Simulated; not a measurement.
## Single-point calculation, with input and output: CsBr

The run: single-point calculation of CsBr (2 atoms in the cell). Method and program: DFT, PBE, all-electron LAPW.

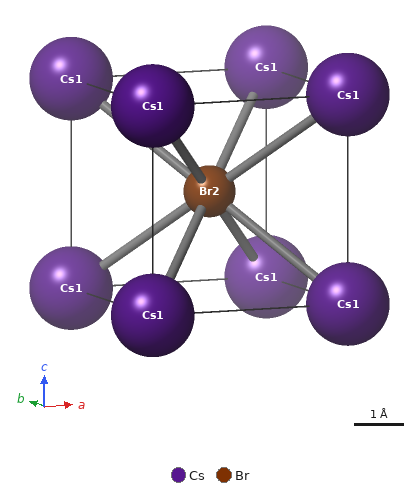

Fig. 1: The input geometry (ball-and-stick view of the cell of the calculation, seen slightly off an axis; atoms are numbered from 1 in the order of the input). Near neighbours in the crystal (not all of them lie inside the picture): Cs has 8 Br at 3.75 Å; Br has 8 Cs at 3.75 Å.

**Input**
```yaml
crystal:
  lattice:
    - [4.32562222, 0.0, 0.0]
    - [0.0, 4.32562222, 0.0]
    - [0.0, 0.0, 4.32562222]
  atoms:
    - { symbol: CSx, position: [0.0, 0.0, 0.0] }
    - { symbol: Br, position: [0.5, 0.5, 0.5] }
kpoints:
  mp_grid: { grid: [7, 7, 7] }
  band_path:
    path:
      - [0.0, 0.0, 0.0]
      - [0.0, 0.5, 0.0]
      - [0.5, 0.5, 0.0]
      - [0.0, 0.0, 0.0]
      - [0.5, 0.5, 0.5]
      - [0.0, 0.5, 0.0]
      - [0.5, 0.5, 0.5]
      - [0.5, 0.5, 0.0]
    npoints: 14
scf:
  occupations: { method: fermi_dirac, width: 0.03 }
  max_iter: 60
hamiltonian:
  xc: pbe
  pseudopotentials: { kind: all_electron, lapw: { basis_error: 0.001 } }
output:
  forces: true
  stress: true
  eigenvalues: true
  populations: true
```

Machine: 1 thread of INTEL XEON PLATINUM @ 2.30GHz (Emerald Rapids), 24 GiB of memory available, shared host.

Launched with:
```bash
dft run input.yaml --threads 1 --pin off --max-ram 2048MiB --backend cpu --events-out ev --progress --plain --runs-dir out
```

**Log**
```
Error: YAML parse error: error: line 7 column 17: `CSx` is not an element symbol (H … Og, case-exact)
 --> <input>:7:17
  |
5 |     - [0.0, 0.0, 4.32562222]
6 |   atoms:
7 |     - { symbol: CSx, position: [0.0, 0.0, 0.0] }
  |                 ^ `CSx` is not an element symbol (H … Og, case-exact)
8 |     - { symbol: Br, position: [0.5, 0.5, 0.5] }
9 | kpoints:
  |
```

**Outcome**

| quantity | value |
| --- | --- |
| outcome | refused by the program |
| space group (tolerance 0.01 Å) | Pm-3m (221) |

**What went wrong**

This input holds a deliberate fault: an unknown element (`crystal.atoms[0].symbol`). The program refused the input: “YAML parse error: error: line 7 column 17: `CSx` is not an element symbol (H … Og, case-exact) --> <input>:7:17 | 5 | - [0.0, 0.0, 4.32562222] 6 | atoms: 7 | - { symbol: CSx, position: [0.0, 0.0, 0.0] } | ^ `CSx` is not an element symbol (H … Og, case-exact) 8 | - { symbol: Br, position: [0.5, 0.5, 0.5] } 9 | kpoints: |”

Run time: the run behind this (2 atoms in its input) lasted 0.02 s of wall time on one thread of Intel Xeon Platinum 8581C (Emerald Rapids). The machine was shared, so the time is rough. The program was a development build.
